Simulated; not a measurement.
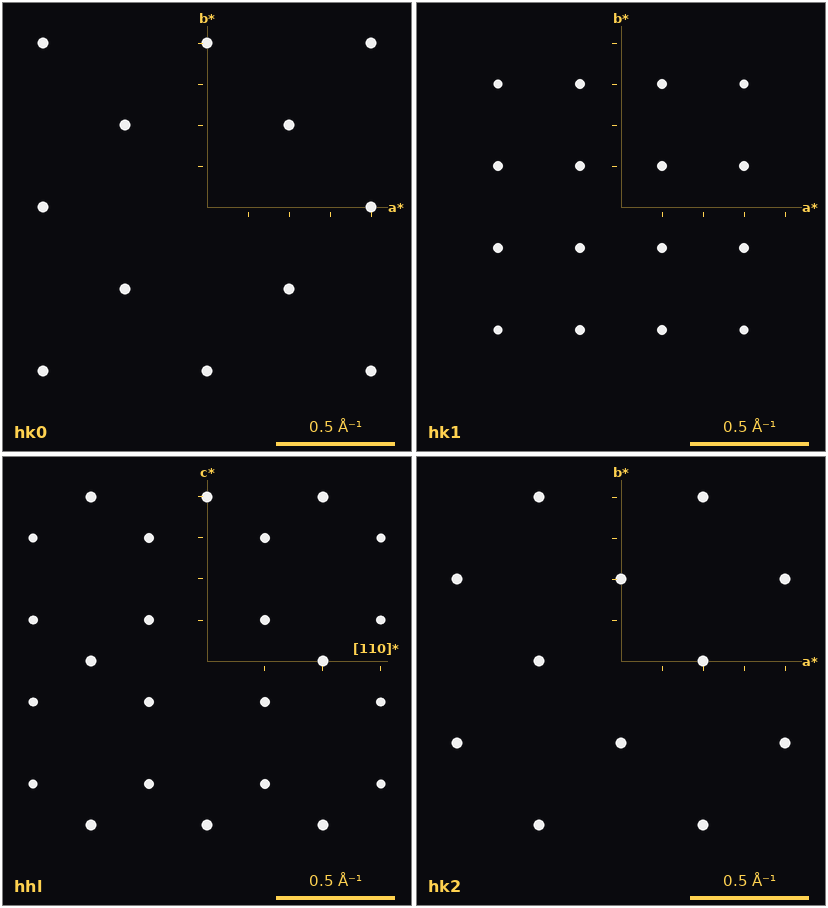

Simulated precession-type sections (neutrons; kinematic intensities, B = 0.5 Å²). The ticks mark integer indices of the conventional cell.

Read the reciprocal cell and give the direct cell.

a* = 0.175, b* = 0.175, c* = 0.175 Å⁻¹; the cell is cubic with a = 5.72 Å.

List the systematic absences.

Reflections are present only under these conditions. hkl: h + k = 2n, h + l = 2n; hk0: h = 2n, h + k = 4n; hhl: h + l = 2n; h00: h = 4n. The lattice is face-centred (F). Further gaps, such as 2 2 2, 4 4 2, come from atoms on special positions, not from the group's general conditions.

Which space groups fit?

The intensities have Laue symmetry m-3m (the hk0 layer shows 4mm, hk1 shows 4mm). With these conditions only Fd-3m (No. 227) fits. The compound is Pt. Structure: the input geometry of an electronic-structure calculation (not necessarily at equilibrium); the starting structure was generated, so it need not be a known form of this composition.

The run behind this (2 atoms in its input) needed 16 s of wall time on one thread of Intel Xeon Platinum 8259CL (Skylake/Cascade Lake). The host was shared, and the program was a development build.
